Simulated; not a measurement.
Consider Lu.

Input

```
crystal:
  lattice:
    - [0.0, 3.7859623238, 3.7859623238]
    - [3.7859623238, 0.0, 3.7859623238]
    - [3.7859623238, 3.7859623238, 0.0]
  atoms:
    - { symbol: Lu, position: [0.125, 0.125, 0.125] }
    - { symbol: Lu, position: [0.875, 0.875, 0.875] }
hamiltonian:
  xc: rpbe
  pseudopotentials:
    kind: paw
    paw:
      Lu: "pseudopotentials/Lu.paw"
basis:
  ecutwfc: 420
  fft_grid_basis: typed
kpoints:
  mp_grid: { grid: [8, 8, 8], shift: [0, 0, 0] }
magnetization:
  spin_polarized: false
scf:
  occupations: { method: fermi_dirac, width: 0.1 }
  lower_state_search: "off"
output:
  stress: true
  write_density: true
  write_potential: true
  elf: true
  volumetric_format: npy
```

Below, planes, directions and counts refer to the conventional cell (a = 7.57 Å, b = 7.57 Å, c = 7.57 Å, α = 90.00°, β = 90.00°, γ = 90.00°).

Space group Fd-3m; set up as Lu, diamond; a generated structure, not necessarily the stable one; a base cell at its own volume.

Method: DFT, RPBE, plane waves (420 eV) with PAW, scalar-relativistic.

Question: What can the converged valence pseudo-density and electron localisation function tell about the bonding?

Answer: Lu–Lu (3.28 Å): the density is about 0.15 e/Å³ at the midpoint; the ELF is about 0.35 at the midpoint.

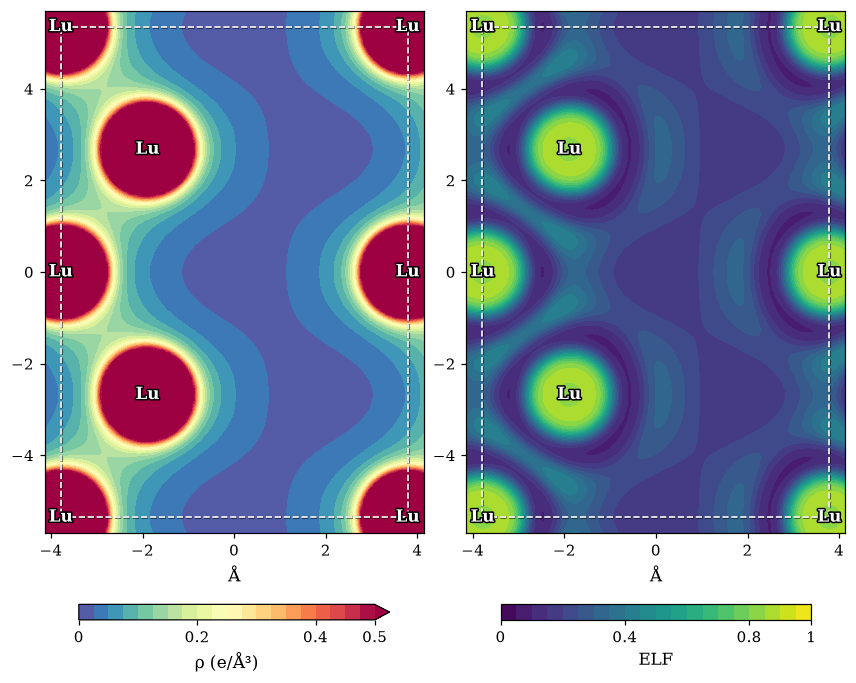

Computed valence pseudo-density and electron localisation function on the (011) plane of the conventional cell, in this order. 

In a PAW calculation such maps are meaningful between the atoms, not at the nuclei.

Run time: the RPBE equation of state behind this (2 atoms in its input) took 4.8 s on 2 threads (processor not recorded). The program was a development build.
